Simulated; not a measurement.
## Ag: a changed input and its effect

System: Ag (2 atoms in the cell).
Method of run 1: DFT, LDA (PW92), plane waves (420 eV) with PAW, scalar-relativistic, no spin polarisation.

Text and figures count atoms from 1; the logs count them from 0 in places.

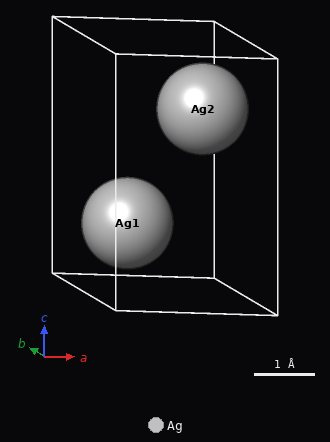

**Figure 1.** The input geometry (spheres-only view of the cell of the calculation, seen slightly off an axis; atoms are numbered from 1 in the order of the input).

## The input, run 1
```yaml
crystal:
  lattice:
    - [2.7596046039, 0.0, 0.0]
    - [-1.379802302, 2.3898876914, 0.0]
    - [0.0, 0.0, 4.4819295629]
  atoms:
    - { symbol: Ag, position: [0.3333333333, 0.6666666667, 0.25] }
    - { symbol: Ag, position: [0.6666666667, 0.3333333333, 0.75] }
hamiltonian:
  xc: lda
  pseudopotentials:
    kind: paw
    paw:
      Ag: "pseudopotentials/Ag.paw"
basis:
  ecutwfc: 420
  fft_grid_basis: typed
kpoints:
  mp_grid: { grid: [14, 14, 8], shift: [0, 0, 0] }
magnetization:
  spin_polarized: false
scf:
  occupations: { method: fermi_dirac, width: 0.1 }
  lower_state_search: "off"
output:
  stress: true
```

Hardware: 2 threads of an x86-64 CPU, shared host.

## Output, shortened to warnings, some set-up lines, iterations and results (run 1)
```
Warning: [file] the record states the generating functional pbe (its physics header spells it `PBE`), which answers neither for hamiltonian.xc's functional nor for the lda family's — results may be inconsistent (PPs are generated against a specific XC)
Basis set: ecut = 420 eV, 573 PW (Γ)
Symmetry: 24 space group operations
k-points: 120 of 1568
Initial density: superposition of atomic densities (neutral atoms: chi_scale 0, normalization atom), corrected by the library's trained network
[...]
SCF iter   1: F=—  HF=-14916.207322 eV  |F-HF|=—  |Δ(HF+E_count)|=         —  Δρ=1.45e-2  dr2=4.97e-2  ethr=1.77e-3  ⟨swp⟩=4.4  Hψ=10094  notcnv=0
SCF iter   2: F=—  HF=-14916.193218 eV  |F-HF|=—  |Δ(HF+E_count)|=   1.41e-2  Δρ=4.76e-3  dr2=3.83e-3  ethr=1.31e-4  ⟨swp⟩=2.5  Hψ=5151  notcnv=0
SCF iter   3: F=—  HF=-14916.192028 eV  |F-HF|=—  |Δ(HF+E_count)|=   1.19e-3  Δρ=1.76e-3  dr2=2.69e-4  ethr=1.01e-5  ⟨swp⟩=2.1  Hψ=3511  notcnv=0
SCF iter   4: F=—  HF=-14916.191981 eV  |F-HF|=—  |Δ(HF+E_count)|=   4.63e-5  Δρ=1.45e-4  dr2=3.09e-6  ethr=7.08e-7  ⟨swp⟩=2.2  Hψ=4408  notcnv=0
SCF iter   5: F=—  HF=-14916.191991 eV  |F-HF|=—  |Δ(HF+E_count)|=   9.50e-6  Δρ=2.06e-5  dr2=1.16e-7  ethr=8.13e-9  ⟨swp⟩=2.3  Hψ=4594  notcnv=0
SCF iter   6: F=-14916.191991 eV  HF=-14916.191991 eV  |F-HF|=2.56e-9  |Δ(HF+E_count)|=   1.96e-8  Δρ=4.56e-6  dr2=5.00e-9  ethr=2.63e-10  ⟨swp⟩=3.7  Hψ=8101  notcnv=0
SCF 1 converged in 6 iterations: F = -14916.191991 eV  dr2 = 5.00e-9
SCF converged after 6 iterations
Free energy (F): -14916.191991 eV
Harris-Foulkes:  -14916.191991 eV  (|F-HF|=2.56e-9)
Internal energy: -14916.170378 eV  (E = F + TS)
E sigma→0 (E₀):  -14916.181184 eV
Entropy (-TS):   -0.021613 eV (-10.806 meV/atom)
Fermi energy:    20.410381 eV
--- Per-component energies (eV) ---
  E_band       = -364.082351
  E_kinetic    = 1060.158903
  E_local      = -3945.414872  (includes V_loc(G=0)·N_el)
  E_nonlocal   = 171.934068
  E_hartree    = 1823.843479
  E_xc         = -370.456530
  E_vxc        = -473.266036  (∫ρ·V_xc dr)
  E_paw        = -7539.930681  (= ΣΔE_a)
  E_vpaw       = -825.185714  (= ΣTr[D̂ρ^β])
  E_aug_tail   = 0.000488  (compensation charges beyond the density's cutoff)
  E_ewald      = -6117.754847
  E_core_change = 1.449615  (= ΣΔE_core)
  E_smearing   = -0.021613  (= −TS)
  E_closure    = -0.000000  (closes the sum)
  Σ components = -14916.191991   (vs F -14916.191991, Δ=0.00e0)
--- Stress (GPa, compression-positive) ---
       13.803240       0.000000       0.000000
        0.000000      13.803240       0.000000
        0.000000       0.000000      15.360063
  P = ⅓ Tr σ = 14.3222 GPa (143.222 kbar)
```

For run 2 the input was changed thus:
```diff
-    - [2.7596046039, 0.0, 0.0]
-    - [-1.379802302, 2.3898876914, 0.0]
-    - [0.0, 0.0, 4.4819295629]
+    - [2.7990328538, 0.0, 0.0]
+    - [-1.3995164269, 2.4240335574, 0.0]
+    - [0.0, 0.0, 4.5459657798]
```

How does run 2 compare with run 1?

With the same functional and potentials, run 2 lies 40.4 meV per atom lower. The pressure goes from 14.32 to 6.19 GPa. The volume per atom goes from 14.78 to 15.42 Å³. The cell is scaled evenly with the atoms at fixed fractional positions, so −ΔP/Δ ln V estimates the bulk modulus midway between the two volumes: about 190 GPa. The number of SCF iterations is the same. The plane waves at Γ go from 573 to 603.

## Output, shortened to warnings, some set-up lines, iterations and results (run 2)
```
Warning: [file] the record states the generating functional pbe (its physics header spells it `PBE`), which answers neither for hamiltonian.xc's functional nor for the lda family's — results may be inconsistent (PPs are generated against a specific XC)
Basis set: ecut = 420 eV, 603 PW (Γ)
Symmetry: 24 space group operations
k-points: 120 of 1568
Initial density: superposition of atomic densities (neutral atoms: chi_scale 0, normalization atom), corrected by the library's trained network
[...]
SCF iter   1: F=—  HF=-14916.288084 eV  |F-HF|=—  |Δ(HF+E_count)|=         —  Δρ=1.42e-2  dr2=5.02e-2  ethr=1.77e-3  ⟨swp⟩=4.5  Hψ=10111  notcnv=0
SCF iter   2: F=—  HF=-14916.274037 eV  |F-HF|=—  |Δ(HF+E_count)|=   1.40e-2  Δρ=4.58e-3  dr2=3.70e-3  ethr=1.32e-4  ⟨swp⟩=2.5  Hψ=5157  notcnv=0
SCF iter   3: F=—  HF=-14916.272894 eV  |F-HF|=—  |Δ(HF+E_count)|=   1.14e-3  Δρ=1.73e-3  dr2=2.81e-4  ethr=9.73e-6  ⟨swp⟩=2.1  Hψ=3530  notcnv=0
SCF iter   4: F=—  HF=-14916.272841 eV  |F-HF|=—  |Δ(HF+E_count)|=   5.31e-5  Δρ=1.48e-4  dr2=3.43e-6  ethr=7.40e-7  ⟨swp⟩=2.7  Hψ=5186  notcnv=0
SCF iter   5: F=—  HF=-14916.272849 eV  |F-HF|=—  |Δ(HF+E_count)|=   7.99e-6  Δρ=2.30e-5  dr2=1.56e-7  ethr=9.02e-9  ⟨swp⟩=2.1  Hψ=4315  notcnv=0
SCF iter   6: F=-14916.272849 eV  HF=-14916.272849 eV  |F-HF|=1.83e-9  |Δ(HF+E_count)|=   3.22e-8  Δρ=4.26e-6  dr2=4.76e-9  ethr=2.63e-10  ⟨swp⟩=4.0  Hψ=8813  notcnv=0
SCF 1 converged in 6 iterations: F = -14916.272849 eV  dr2 = 4.76e-9
SCF converged after 6 iterations
Free energy (F): -14916.272849 eV
Harris-Foulkes:  -14916.272849 eV  (|F-HF|=1.83e-9)
Internal energy: -14916.251905 eV  (E = F + TS)
E sigma→0 (E₀):  -14916.262377 eV
Entropy (-TS):   -0.020943 eV (-10.472 meV/atom)
Fermi energy:    19.302864 eV
--- Per-component energies (eV) ---
  E_band       = -400.391910
  E_kinetic    = 1058.294504
  E_local      = -4080.695924  (includes V_loc(G=0)·N_el)
  E_nonlocal   = 172.182057
  E_hartree    = 1873.615512
  E_xc         = -369.486843
  E_vxc        = -471.993780  (∫ρ·V_xc dr)
  E_paw        = -7540.033496  (= ΣΔE_a)
  E_vpaw       = -825.412550  (= ΣTr[D̂ρ^β])
  E_aug_tail   = 0.000477  (compensation charges beyond the density's cutoff)
  E_ewald      = -6031.577807
  E_core_change = 1.449615  (= ΣΔE_core)
  E_smearing   = -0.020943  (= −TS)
  E_closure    = 0.000000  (closes the sum)
  Σ components = -14916.272849   (vs F -14916.272849, Δ=0.00e0)
--- Stress (GPa, compression-positive) ---
        5.792776      -0.000000      -0.000000
       -0.000000       5.792776      -0.000000
       -0.000000      -0.000000       6.986203
  P = ⅓ Tr σ = 6.1906 GPa (61.906 kbar)
```

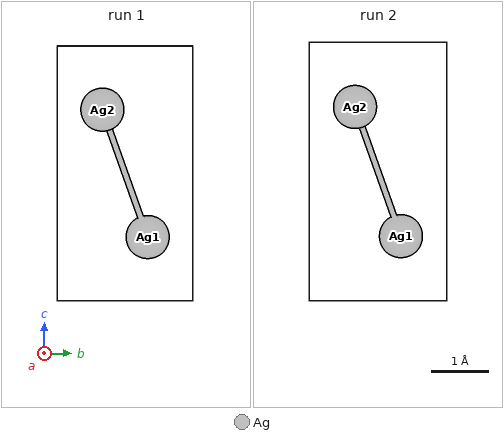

**Figure 2.** The two input geometries at one scale (ball-and-stick view of the cell of the calculation, along the a axis). The atoms keep their places relative to the cell (all moves are under 0.005 Å). The volume changes by +4.3 %, with a = b 2.760 → 2.799 Å (+1.4 %), c 4.482 → 4.546 Å (+1.4 %). Among the contacts that change: Ag1–Ag1 2.760 → 2.799 Å, Ag1–Ag2 2.750 → 2.789 Å.

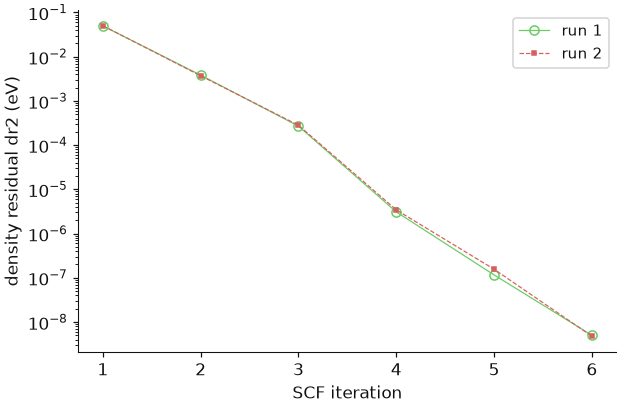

**Figure 3.** Convergence of the two runs: density residual dr2 against the SCF iteration. Run 1 takes 6 iterations in all, and run 2 takes 6.

## The two runs side by side

| quantity | run 1 | run 2 |
| --- | --- | --- |
| outcome | converged | converged |
| free energy per atom (eV) | −7458.0960 | −7458.1364 |
| energy per atom, smearing taken to zero (eV) | −7458.0906 | −7458.1312 |
| pressure (GPa) | 14.32 | 6.19 |
| volume per atom (Å³) | 14.78 | 15.42 |
| SCF iterations | 6 | 6 |
| irreducible k-points | 120 | 120 |
| plane waves at Γ | 573 | 603 |
| wall time (shared host) | 0.81 s | 0.84 s |

For both runs: Warnings: the PAW datasets were made with another functional. For run 1: The cell is under a pressure of 14.3 GPa at this level, so it is not at its volume of zero pressure. For run 2: The cell is under a pressure of 6.2 GPa at this level, so it is not at its volume of zero pressure.
